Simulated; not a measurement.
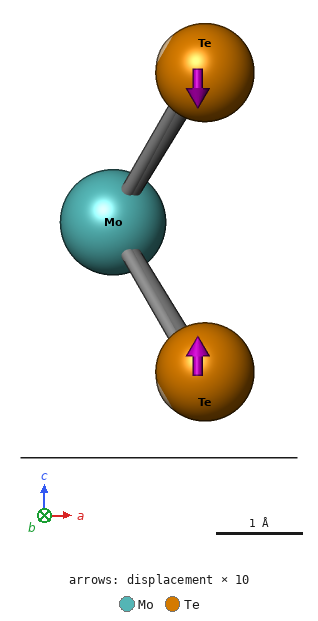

A slab of composition Te$_{2}$Mo at its r2SCAN-relaxed geometry, drawn pale, and a changed version of it, drawn solid. The purple arrows show how the atoms are displaced (without the part that the change of the cell carries along), magnified 10 times. The picture is a ball-and-stick view of the 1 × 2 repeat of the cell, outlined in the plane, without the vacuum, seen along the b axis.

All numbers below come from DFT, r2SCAN, plane waves, PAW. Set-up: plane-wave cutoff 500 eV; k-point mesh 12 × 12 × 1; occupations fixed; no spin polarisation.

Q: Describe the change and its computed effect.

A: The cell is strained by 0.0 % along the normal (+c) and +4.0 % across it (volume +8.2 %). The atoms were relaxed with r2SCAN under that strain, and this is a single point on that geometry. It costs 37.0 meV per atom. The forces stay under 0.01 eV/Å. Some distances before and after: Mo–Te 2.726 → 2.758 Å. The space group stays P-6m2 (No. 187).

Time and hardware: of two timed runs behind this (r2SCAN single point; inputs of 3 atoms), the shorter took 19 s of wall time and the longer 20 s, on 2 threads of AMD EPYC 7R13 (Zen 3). The hosts were shared with other jobs. The program was a development build.
